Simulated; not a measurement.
# Single-point calculation of Ti

The run: single-point calculation of Ti (slab, 6 atoms in the cell). Method and program: DFT, PBEsol, all-electron LAPW, scalar-relativistic, no spin polarisation.

Figures and captions count atoms from 1; the log counts them from 0 in places.

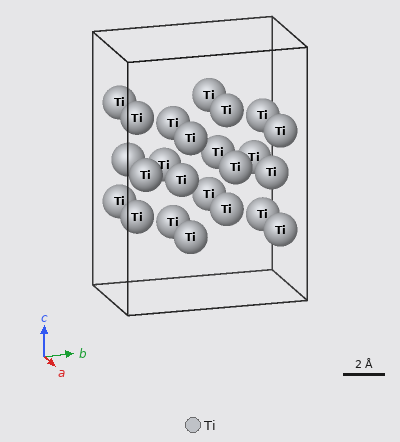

The structure (spheres-only view of the 2 × 2 repeat of the cell, with the vacuum cut short, seen slightly off an axis).

**The input**
```yaml
crystal:
  lattice:
    - [2.9012772668, 0.0, 0.0]
    - [0.0, 4.5933578522, 0.0]
    - [0.0, 0.0, 21.8627]
  atoms:
    - { symbol: Ti, position: [0.75, 0.75, 0.3659203519] }
    - { symbol: Ti, position: [0.25, 0.25, 0.404228823] }
    - { symbol: Ti, position: [0.25, 0.75, 0.4808457644] }
    - { symbol: Ti, position: [0.75, 0.25, 0.5191542356] }
    - { symbol: Ti, position: [0.75, 0.75, 0.595771177] }
    - { symbol: Ti, position: [0.25, 0.25, 0.6340796481] }
kpoints:
  mp_grid: { grid: [13, 8, 1] }
scf:
  occupations: { method: fermi_dirac, width: 0.1 }
hamiltonian:
  xc: pbesol
  pseudopotentials: { kind: all_electron, lapw: { basis_error: 0.001 } }
output:
  forces: true
  stress: true
  eigenvalues: true
  populations: true
  dos: { projected: true, de: 0.2, e_range: [-14, 8] }
efield:
  axis: 3
  amplitude: 0
  dipole_correction: true
```

Run on 2 threads of Arm Neoverse V2, 24 GiB of memory available, shared host.

Launched with:
```bash
dft run input.yaml --threads 2 --pin off --max-ram 4096MiB --backend cpu --events-out ev --progress --plain --runs-dir out
```

**Output**
```
Ti: projections on atomic orbitals take those of the free atom 1s2 2s2 2p6 3s2 3p6 3d2 4s2, of charge +0.00 (hamiltonian.pseudopotentials.projection_atoms)
LAPW: plane waves up to 7.378 Å⁻¹, error target 1.0e-3 eV per atom; small_component_spin mean_spin; Ti in spheres of 1.421 Å, 12 of its electrons in bands, Dirac shells [] (how accurate: hamiltonian.pseudopotentials.lapw.basis_error, Limitations)
Engine: dft, aarch64-unknown-linux-gnu
Pseudopotentials: kind: all_electron
Pseudopotential: Ti, LAPW, valence charge 12, lapw/all_electron/scalar/gaussian/Ti, Koelling and Harmon's equation, gaussian nucleus
Functional definition: PBEsol
  exchange = pbesol_x
  correlation = pbesol_c
Crystal: 6 atoms, lattice volume = 291.356 Å³
Basis set: ecut = 207.4148318513264 eV, 2027 PW (Γ), exchange–correlation at level 2
Bands: 44, of which v1, the nominal top of the filled ones, is band 36 counted from 1 (35 counted from 0)
Symmetry: 4 space group operations
k-points: 35 of 104
Non-local potential: Ti, projectors of the file, none
Initial density: superposition of atomic densities (neutral atoms: chi_scale 0, normalization atom)
Initial wavefunctions: plane waves of lowest kinetic energy (no species holds an atomic orbital)
Functional: x = pbesol(κ = 0.804, μ = 0.12345679012345678), c = pbesol(β = 0.046)
iter 1 solved again at ethr=9.32e-2 eV; its pass at ethr=1.00e-1 eV (dr2=6.71e1 eV) is discarded
SCF iter   1: F=—  HF=-139247.389774 eV  |F-HF|=—  |Δ(HF+E_count)|=         —  Δρ=3.77e-2  dr2=6.67e1  ethr=9.32e-2  p=0.000 e·Å  D=2.32e-14 V/Å  ΔV_dip=-0.00 eV  dr2_dipole=1.27e-2  V_vac-E_F(+/−)=8.15/8.15 eV  ⟨swp⟩=2.1  Hψ=11219  notcnv=0
efield: sawtooth ramp at fractional position 0.9500 (placed from the atoms, in the widest stretch of the axis that holds none; the zero of the levels goes with the place), width 0.1000; the density the first Hamiltonian is built on has a dipole p = 0.000 e·Å; the dipole correction subtracts the counter field D = 4.55e-14 V/Å, which shifts the + side's vacuum level by -0.00 eV against the − side's; the planar-averaged density in the ramp window peaks in size at 2.3e-6 e/Å³
preconditioner: auto → LDOS  [metal: Δε(μ)=0.006 eV  Ē_g=2.677 eV  σ=0.100 eV  W_gap=0.01  n_scr=36 (ndim 8)  ℏωp=10.7 eV  f_vac=0.545  D(μ)=9.46/eV (n_scr^D=56)  β→1.0]
SCF iter   2: F=—  HF=-139246.336144 eV  |F-HF|=—  |Δ(HF+E_count)|=    1.05e0  Δρ=4.41e-2  dr2=8.31e1  ethr=9.27e-2  p=-0.002 e·Å  D=-1.05e-3 V/Å  ΔV_dip=0.02 eV  dr2_dipole=3.62e-1  V_vac-E_F(+/−)=1.15/1.13 eV  ⟨swp⟩=3.5  Hψ=5924  notcnv=0
iter 3 solved again at ethr=1.12e-3 eV; its pass at ethr=9.27e-2 eV (dr2=8.04e-1 eV) is discarded
SCF iter   3: F=—  HF=-139241.932538 eV  |F-HF|=—  |Δ(HF+E_count)|=    4.40e0  Δρ=8.46e-3  dr2=7.91e-1  ethr=1.12e-3  p=0.003 e·Å  D=1.56e-3 V/Å  ΔV_dip=-0.03 eV  dr2_dipole=2.30e-2  V_vac-E_F(+/−)=3.98/4.01 eV  ⟨swp⟩=3.0  Hψ=18288  notcnv=0
automatic band count: the SCF goes on with 52 bands, as 44 were too few: the levels above may hold too much charge
SCF iter   4: F=—  HF=-139241.877493 eV  |F-HF|=—  |Δ(HF+E_count)|=         —  Δρ=2.79e-3  dr2=6.62e-2  ethr=1.10e-3  p=0.002 e·Å  D=1.30e-3 V/Å  ΔV_dip=-0.03 eV  dr2_dipole=4.65e-5  V_vac-E_F(+/−)=4.13/4.16 eV  ⟨swp⟩=2.1  Hψ=5908  notcnv=0
the basis was enlarged: its passes take 1.2 MiB over the memory plan, 2 of 2 planned eigensolver slots
SCF iter   5: F=—  HF=-139241.867762 eV  |F-HF|=—  |Δ(HF+E_count)|=   9.73e-3  Δρ=1.34e-3  dr2=1.17e-2  ethr=9.20e-5  p=0.001 e·Å  D=6.85e-4 V/Å  ΔV_dip=-0.01 eV  dr2_dipole=3.70e-5  V_vac-E_F(+/−)=4.04/4.05 eV  ⟨swp⟩=2.0  Hψ=5596  notcnv=0
SCF iter   6: F=—  HF=-139241.868153 eV  |F-HF|=—  |Δ(HF+E_count)|=   3.90e-4  Δρ=3.15e-4  dr2=1.94e-3  ethr=1.62e-5  p=0.000 e·Å  D=2.12e-4 V/Å  ΔV_dip=-0.00 eV  dr2_dipole=2.87e-5  V_vac-E_F(+/−)=3.96/3.97 eV  ⟨swp⟩=2.7  Hψ=5648  notcnv=0
SCF iter   7: F=—  HF=-139241.868197 eV  |F-HF|=—  |Δ(HF+E_count)|=   4.38e-5  Δρ=1.18e-4  dr2=2.66e-4  ethr=2.69e-6  p=0.000 e·Å  D=5.26e-5 V/Å  ΔV_dip=-0.00 eV  dr2_dipole=2.07e-6  V_vac-E_F(+/−)=3.92/3.92 eV  ⟨swp⟩=2.7  Hψ=5647  notcnv=0
SCF iter   8: F=—  HF=-139241.868244 eV  |F-HF|=—  |Δ(HF+E_count)|=   4.76e-5  Δρ=5.16e-5  dr2=1.91e-5  ethr=3.69e-7  p=0.000 e·Å  D=1.73e-5 V/Å  ΔV_dip=-0.00 eV  dr2_dipole=1.55e-6  V_vac-E_F(+/−)=3.90/3.90 eV  ⟨swp⟩=3.0  Hψ=6215  notcnv=0
SCF iter   9: F=—  HF=-139241.868247 eV  |F-HF|=—  |Δ(HF+E_count)|=   3.05e-6  Δρ=1.65e-5  dr2=2.37e-6  ethr=2.65e-8  p=0.000 e·Å  D=5.21e-6 V/Å  ΔV_dip=-0.00 eV  dr2_dipole=1.02e-7  V_vac-E_F(+/−)=3.89/3.89 eV  ⟨swp⟩=3.0  Hψ=5947  notcnv=0
SCF iter  10: F=—  HF=-139241.868248 eV  |F-HF|=—  |Δ(HF+E_count)|=   8.05e-7  Δρ=6.66e-6  dr2=2.12e-7  ethr=3.29e-9  p=0.000 e·Å  D=1.38e-6 V/Å  ΔV_dip=-0.00 eV  dr2_dipole=4.53e-10  V_vac-E_F(+/−)=3.89/3.89 eV  ⟨swp⟩=3.0  Hψ=6230  notcnv=0
SCF iter  11: F=-139241.868248 eV  HF=-139241.868248 eV  |F-HF|=2.07e-9  |Δ(HF+E_count)|=   1.63e-7  Δρ=2.09e-6  dr2=3.16e-8  ethr=2.94e-10  p=0.000 e·Å  D=1.08e-6 V/Å  ΔV_dip=-0.00 eV  dr2_dipole=6.35e-9  V_vac-E_F(+/−)=3.89/3.89 eV  ⟨swp⟩=3.0  Hψ=5954  notcnv=0
SCF 1 converged in 11 iterations: F = -139241.868248 eV  dr2 = 3.16e-8
```

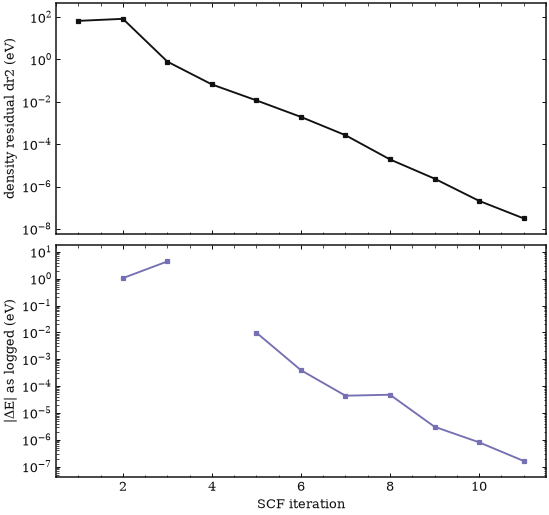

Convergence of the self-consistent field: density residual dr2 and size of the energy change against the SCF iteration. The residual falls almost steadily, with no more than small rises.

```
SCF converged after 11 iterations
Free energy (F): -139241.868248 eV
Harris-Foulkes:  -139241.868248 eV  (|F-HF|=2.07e-9)
Internal energy: -139241.526684 eV  (E = F + TS)
E sigma→0 (E₀):  -139241.697466 eV
Entropy (-TS):   -0.341564 eV (-56.927 meV/atom)
Fermi energy:    2.506743 eV
Dipole field:    D = 0.000001 V/Å  (p = 0.000002 e·Å, saw-weighted, corrected)
Work function:   Φ+ = 3.8876 eV   Φ− = 3.8877 eV
Levels:          The Fermi level and band energies are counted from a zero that moves with the ramp; work functions are not
--- Per-component energies (eV) ---
  E_band       = -1718.630378
  E_kinetic    = 140557.390209
  E_xc         = -6726.083442
  E_efield     = 0.000000  (sawtooth field / dipole correction)
  E_electrostatic = -273072.833451  (all electrons and nuclei)
  E_smearing   = -0.341564  (= −TS)
  E_closure    = 0.000000  (closes the sum)
  E_atoms      = -139202.129985  (free atoms, spherical and without spin; not in F)
  Σ components = -139241.868248   (vs F -139241.868248, Δ=0.00e0)
  Basis errors (estimates in eV, not in F): energy 3.1e-4 per atom: plane waves 2.7e-4 (1.5e-4 summed), levels above the bands 6.9e-13, relativity 8.9e-9, radial functions 4.0e-5, core shells 4.1e-8; eigenvalues (radial functions only) 7.1e-7; not estimated: angular momenta, meshes, grids; target (lapw.basis_error) 1.0e-3; muffin-tin radii Ti 1.421 Å
--- Forces (eV/Å), atoms counted from 1 ---
  atom   1  Ti     0.00000000     0.00000000     0.35869651
  atom   2  Ti     0.00000000     0.00000000     0.22549901
  atom   3  Ti     0.00000000     0.00000000    -0.21641704
  atom   4  Ti     0.00000000     0.00000000     0.21654655
  atom   5  Ti     0.00000000     0.00000000    -0.22536727
  atom   6  Ti     0.00000000     0.00000000    -0.35910922
  max |Σ_I F_I| component: 1.51e-4 eV/Å
--- Stress (GPa, compression-positive) ---
       -2.148548       0.000000       0.000000
        0.000000      -2.030006       0.000000
        0.000000       0.000000      -1.575704
  P = ⅓ Tr σ = -1.9181 GPa (-19.181 kbar)
--- Band table (eV; the first three rows and the last of 35) ---
  k-point 0: bands = ["-54.1995", "-54.1965", "-54.0087", "-53.9074", "-53.8885", "-53.8846", "-30.7827", "-30.7677", "-30.7552", "-30.7111", "-30.5771", "-30.4447", "-30.3327", "-30.3087", "-30.2931", "-30.1941", "-30.1909", "-30.1616", "-30.1014", "-30.0978", "-30.0815", "-30.0802", "-30.0162", "-30.0015", "-3.2182", "-1.9041", "-0.5156", "0.1576", "0.4391", "0.8009", "0.9091", "1.9137", "1.9485", "1.9504", "2.4947", "2.7179", "2.9443", "3.1078", "3.2552", "3.4807", "3.5364", "3.5575", "3.6030", "3.6034", "3.6568", "3.8759", "3.8947", "3.9373", "4.0140", "4.2812", "4.5559", "4.7205"]
  k-point 1: bands = ["-54.1977", "-54.1951", "-54.0047", "-53.9087", "-53.8904", "-53.8890", "-30.7871", "-30.7715", "-30.7445", "-30.6824", "-30.5887", "-30.4125", "-30.3667", "-30.3033", "-30.2886", "-30.1863", "-30.1744", "-30.1582", "-30.1381", "-30.1065", "-30.0845", "-30.0594", "-30.0410", "-30.0070", "-3.0865", "-1.7934", "-0.4858", "0.1112", "0.4657", "0.6987", "1.0636", "1.7530", "1.8428", "1.9777", "2.5879", "2.7329", "2.9673", "3.1856", "3.2295", "3.3252", "3.4884", "3.4989", "3.5017", "3.5803", "3.6233", "3.8760", "3.9524", "3.9959", "4.1167", "4.4205", "4.5545", "4.6170"]
  k-point 2: bands = ["-54.1934", "-54.1915", "-53.9928", "-53.9142", "-53.8991", "-53.8951", "-30.7985", "-30.7894", "-30.6762", "-30.6321", "-30.6004", "-30.4297", "-30.3522", "-30.2887", "-30.2769", "-30.1921", "-30.1691", "-30.1646", "-30.1511", "-30.1204", "-30.0998", "-30.0899", "-30.0541", "-30.0222", "-2.7040", "-1.4742", "-0.3902", "-0.1183", "0.4794", "0.5145", "1.3340", "1.5357", "1.7188", "2.0442", "2.6996", "2.7380", "2.8094", "2.9934", "3.1575", "3.2733", "3.3742", "3.4117", "3.5141", "3.5379", "3.6086", "3.7902", "3.9268", "3.9307", "4.3229", "4.5922", "4.7140", "4.7267"]
  k-point 34: bands = ["-54.1430", "-54.1430", "-53.8988", "-53.8988", "-53.8750", "-53.8749", "-30.7458", "-30.7458", "-30.7290", "-30.7290", "-30.6881", "-30.6881", "-30.5956", "-30.5956", "-30.3329", "-30.3329", "-30.2368", "-30.2368", "-30.2046", "-30.2046", "-30.1349", "-30.1349", "-30.1229", "-30.1229", "0.1016", "0.1016", "0.2793", "0.2793", "0.8665", "0.8665", "1.6940", "1.6940", "1.8490", "1.8490", "2.1235", "2.1235", "2.8672", "2.8672", "3.1245", "3.1245", "3.5496", "3.5496", "3.9128", "3.9128", "4.3124", "4.3124", "4.5410", "4.5410", "4.9532", "4.9532", "5.3477", "5.3477"]
--- Löwdin populations: 6 sites ---
  site symbol       q [e]
     0     Ti     21.8826
     1     Ti     21.8875
     2     Ti     21.8685
     3     Ti     21.8686
     4     Ti     21.8876
     5     Ti     21.8826
  spilling = 0.005475 (of n_electrons = 132.000000)
```

**File dos.tsv**
```
# E-E_F[eV]	g_bin_mean(E)[states/eV]	N(E)
# format = dft-dos/2
# fermi_ev = 2.506743
# fermi_mp_grid = 13 8 1
# fermi_mp_shift = 0 0 0
# tetrahedron_fermi_ev = 2.543911
# g_bin_mean(E): the states in a bin one row spacing wide, centred on E, divided by that spacing. States that the method places at a single energy (under output.dos.method: tetrahedron, those of a tetrahedron whose four corners have one energy) are counted whole in the row whose bin holds that energy (on the edge of two bins, in the lower row). The sum of g_bin_mean over a run of rows, times the row spacing, is the number of states from half a spacing under the first of them to half a spacing over the last (a plain sum, not the trapezoid rule).
-14.000000	0.000000e0	4.800000e1
-13.800000	0.000000e0	4.800000e1
-13.600000	0.000000e0	4.800000e1
-13.400000	0.000000e0	4.800000e1
-13.200000	0.000000e0	4.800000e1
-13.000000	0.000000e0	4.800000e1
-12.800000	0.000000e0	4.800000e1
-12.600000	0.000000e0	4.800000e1
-12.400000	0.000000e0	4.800000e1
-12.200000	0.000000e0	4.800000e1
-12.000000	0.000000e0	4.800000e1
-11.800000	0.000000e0	4.800000e1
-11.600000	0.000000e0	4.800000e1
-11.400000	0.000000e0	4.800000e1
-11.200000	0.000000e0	4.800000e1
-11.000000	0.000000e0	4.800000e1
-10.800000	0.000000e0	4.800000e1
-10.600000	0.000000e0	4.800000e1
-10.400000	0.000000e0	4.800000e1
-10.200000	0.000000e0	4.800000e1
-10.000000	0.000000e0	4.800000e1
-9.800000	0.000000e0	4.800000e1
-9.600000	0.000000e0	4.800000e1
-9.400000	0.000000e0	4.800000e1
-9.200000	0.000000e0	4.800000e1
-9.000000	0.000000e0	4.800000e1
-8.800000	0.000000e0	4.800000e1
-8.600000	0.000000e0	4.800000e1
-8.400000	0.000000e0	4.800000e1
-8.200000	0.000000e0	4.800000e1
-8.000000	0.000000e0	4.800000e1
-7.800000	0.000000e0	4.800000e1
-7.600000	0.000000e0	4.800000e1
-7.400000	0.000000e0	4.800000e1
-7.200000	0.000000e0	4.800000e1
-7.000000	0.000000e0	4.800000e1
-6.800000	0.000000e0	4.800000e1
-6.600000	0.000000e0	4.800000e1
-6.400000	0.000000e0	4.800000e1
-6.200000	0.000000e0	4.800000e1
-6.000000	0.000000e0	4.800000e1
-5.800000	7.243780e-3	4.800000e1
-5.600000	4.419878e-1	4.803639e1
-5.400000	4.599210e-1	4.813340e1
-5.200000	5.251015e-1	4.823570e1
-5.000000	5.023565e-1	4.833625e1
-4.800000	5.368032e-1	4.844007e1
-4.600000	5.671241e-1	4.855164e1
-4.400000	7.498605e-1	4.866525e1
-4.200000	1.143886e0	4.887598e1
-4.000000	1.230398e0	4.910676e1
-3.800000	1.324256e0	4.936023e1
-3.600000	1.510665e0	4.964437e1
-3.400000	1.400565e0	4.994826e1
-3.200000	1.330929e0	5.020752e1
-3.000000	2.627380e0	5.054840e1
-2.800000	3.222607e0	5.119852e1
-2.600000	4.230066e0	5.188222e1
-2.400000	5.031703e0	5.296508e1
-2.200000	5.403491e0	5.379773e1
-2.000000	7.484322e0	5.512119e1
-1.800000	6.499445e0	5.662569e1
-1.600000	8.403591e0	5.820041e1
-1.400000	5.401209e0	5.952493e1
-1.200000	8.001792e0	6.056684e1
-1.000000	9.394514e0	6.237347e1
-0.800000	1.400366e1	6.459097e1
-0.600000	9.922719e0	6.744898e1
-0.400000	7.642159e0	6.914702e1
-0.200000	3.926697e0	7.019498e1
0.000000	1.126210e1	7.151707e1
0.200000	1.431419e1	7.427676e1
0.400000	1.610797e1	7.715045e1
0.600000	1.482102e1	8.056246e1
0.800000	1.202589e1	8.307747e1
1.000000	1.490771e1	8.590715e1
1.200000	1.043150e1	8.825369e1
1.400000	1.054026e1	9.051791e1
1.600000	8.018476e0	9.241446e1
1.800000	7.982428e0	9.371267e1
2.000000	1.001719e1	9.551744e1
2.200000	1.026931e1	9.791628e1
2.400000	9.489876e0	9.961532e1
2.600000	1.009393e1	1.016843e2
2.800000	3.401577e0	1.030339e2
3.000000	1.666630e0	1.035350e2
3.200000	1.123022e0	1.037688e2
3.400000	6.004722e-1	1.040000e2
3.600000	0.000000e0	1.040000e2
3.800000	0.000000e0	1.040000e2
4.000000	0.000000e0	1.040000e2
4.200000	0.000000e0	1.040000e2
4.400000	0.000000e0	1.040000e2
4.600000	0.000000e0	1.040000e2
4.800000	0.000000e0	1.040000e2
5.000000	0.000000e0	1.040000e2
5.200000	0.000000e0	1.040000e2
5.400000	0.000000e0	1.040000e2
5.600000	0.000000e0	1.040000e2
5.800000	0.000000e0	1.040000e2
6.000000	0.000000e0	1.040000e2
6.200000	0.000000e0	1.040000e2
6.400000	0.000000e0	1.040000e2
6.600000	0.000000e0	1.040000e2
6.800000	0.000000e0	1.040000e2
7.000000	0.000000e0	1.040000e2
7.200000	0.000000e0	1.040000e2
7.400000	0.000000e0	1.040000e2
7.600000	0.000000e0	1.040000e2
7.800000	0.000000e0	1.040000e2
8.000000	0.000000e0	1.040000e2
```

**File populations.tsv**
```
# site	symbol	l	j	q
# orbitals = lowdin
# n_electrons = 132.000000
# spilling = 0.005475
# projection_atom_Ti: 1s2 2s2 2p6 3s2 3p6 3d2 4s2
0	Ti	0_1S	-	1.999984
0	Ti	0_2S	-	1.999051
0	Ti	0_3S	-	1.975852
0	Ti	0_4S	-	0.958846
0	Ti	1_2P	-	5.999976
0	Ti	1_3P	-	5.987747
0	Ti	2_3D	-	2.961097
1	Ti	0_1S	-	1.999978
1	Ti	0_2S	-	1.998751
1	Ti	0_3S	-	1.968387
1	Ti	0_4S	-	0.920387
1	Ti	1_2P	-	5.999977
1	Ti	1_3P	-	5.989571
1	Ti	2_3D	-	3.010485
2	Ti	0_1S	-	1.999976
2	Ti	0_2S	-	1.998580
2	Ti	0_3S	-	1.963964
2	Ti	0_4S	-	0.911977
2	Ti	1_2P	-	5.999976
2	Ti	1_3P	-	5.989395
2	Ti	2_3D	-	3.004677
3	Ti	0_1S	-	1.999976
3	Ti	0_2S	-	1.998580
3	Ti	0_3S	-	1.963964
3	Ti	0_4S	-	0.911977
3	Ti	1_2P	-	5.999976
3	Ti	1_3P	-	5.989395
3	Ti	2_3D	-	3.004685
4	Ti	0_1S	-	1.999978
4	Ti	0_2S	-	1.998751
4	Ti	0_3S	-	1.968387
4	Ti	0_4S	-	0.920387
4	Ti	1_2P	-	5.999977
4	Ti	1_3P	-	5.989571
4	Ti	2_3D	-	3.010500
5	Ti	0_1S	-	1.999984
5	Ti	0_2S	-	1.999051
5	Ti	0_3S	-	1.975852
5	Ti	0_4S	-	0.958848
5	Ti	1_2P	-	5.999976
5	Ti	1_3P	-	5.987747
5	Ti	2_3D	-	2.961126
```

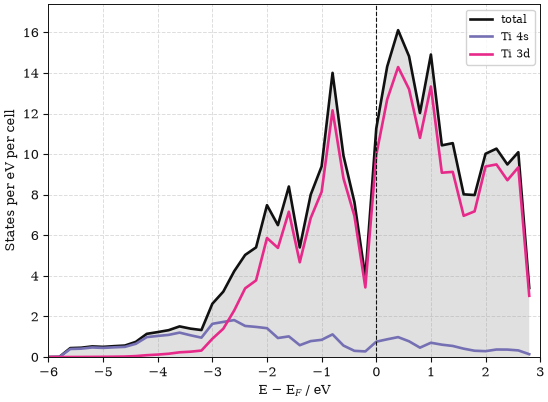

Density of states (projected on atomic shells), with energies from the Fermi level. There are states at the Fermi level: a metal at this level of theory.

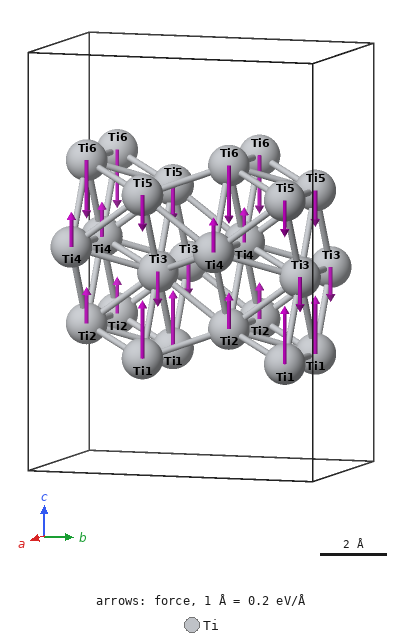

Forces on the atoms as pink arrows (ball-and-stick view of the 2 × 2 repeat of the cell, with the vacuum cut short, seen slightly off an axis; atoms are numbered from 1 in the order of the input). The largest act on Ti1, Ti6 (0.36 eV/Å); Ti2, Ti5 (0.23 eV/Å); Ti3, Ti4 (0.22 eV/Å). The geometry is not a stationary point of this energy.

**Results in brief**

- outcome: converged
- electrons in bands: 72
- free energy: −139241.8682 eV
- Fermi energy: 2.507 eV
- electronic character: metal
- largest force (length of the vector): 0.359 eV/Å
- wall time: 2.6 min (CPU time 5.2 min)
- peak memory: 0.84 GiB
